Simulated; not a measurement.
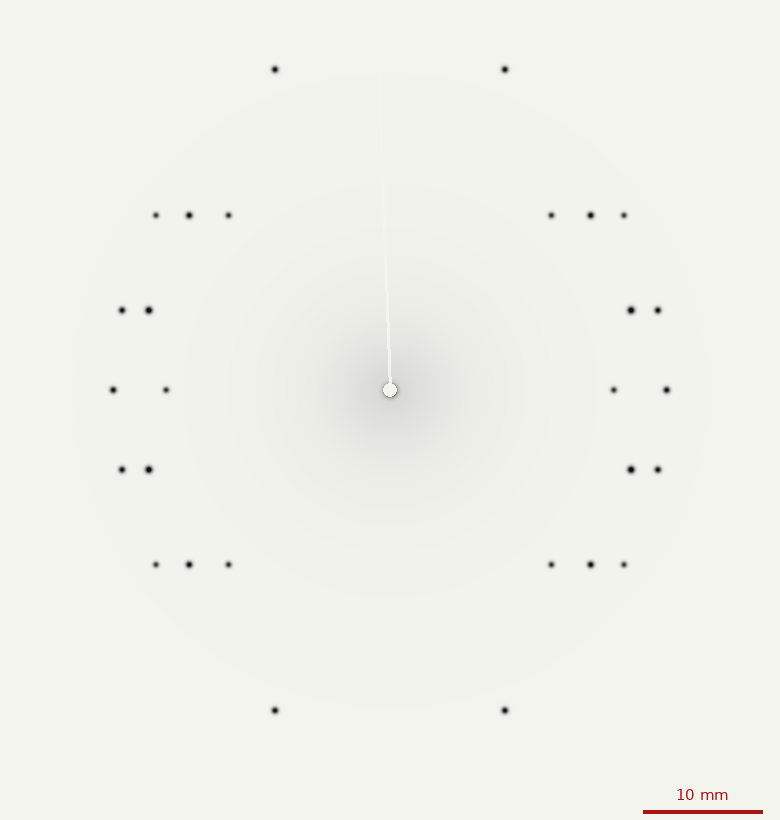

Simulated X-ray rotation photograph: Co Kα radiation (λ = 1.7902 Å), cylindrical film of radius 28.65 mm unrolled, rotation axis vertical and normal to the beam, kinematic intensities without Lorentz or polarisation factors, the film spanning ±63° about the beam; spots down to d = 2.26 Å.

Measure the layer lines and find the identity period along the axis.

Answer. The first layer line lies 6.7 mm from the equator, so tan ν = 0.235, sin ν = 0.229 and the period is λ/sin ν = 7.82 Å. Further lines follow at 14.8, 27.1 mm.

The crystal is Li, space group Pm-3n (No. 223), a = 5.528 Å. Structure: the geometry relaxed with the program, DFT, RPBE, plane waves (420 eV) with PAW, scalar-relativistic; the starting structure was generated, so it need not be a known form of this composition.

About which axis was it rotated?

Answer. About [110] (or an equivalent direction), whose length in the conventional cell is 7.817 Å.

Cost: the RPBE relaxation behind this (8 atoms in its input) took 12 s of wall time on 4 threads of Intel Xeon Platinum 8259CL (Skylake/Cascade Lake), with a peak memory of 0.48 GiB. The host was shared, so the time is rough. The program was a development build.
